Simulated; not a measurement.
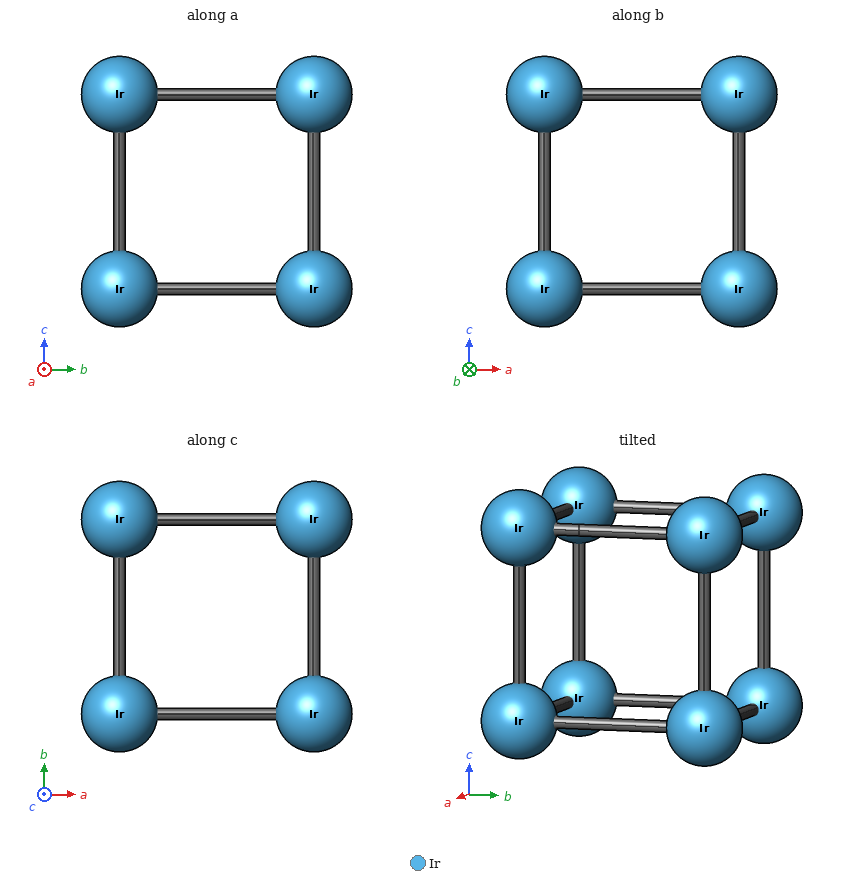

Ball-and-stick drawing of the structure, looking along the a axis, along the b axis, along the c axis and slightly off an axis. The conventional unit cell is outlined; an atom on or near a face, edge or corner is repeated at each equivalent position.

Lattice parameters: a = 2.502 Å, b = 2.502 Å, c = 2.502 Å, α = 90.00°, β = 90.00°, γ = 90.00°.

Reconstruct the structure as a table of Wyckoff sites.

Space group Pm-3m (No. 221).
| atom | site | x | y | z |
| --- | --- | --- | --- | --- |
| Ir | 1a | 0.0000 | 0.0000 | 0.0000 |

Its origin is a structure type filled with this element by a generator (whether the element takes this form wasn't checked). Earlier steps of the study may have refined or changed the cell and positions. A calculation with the program used it as input.

At this level of theory the cell isn't at rest (compressed, at 25 GPa), so its distances can differ from those at equilibrium, the more so the softer the solid.

Time and hardware: the PBE equation of state behind this needed 7.5 s (wall time) on one thread (processor not recorded). The program was a development build.
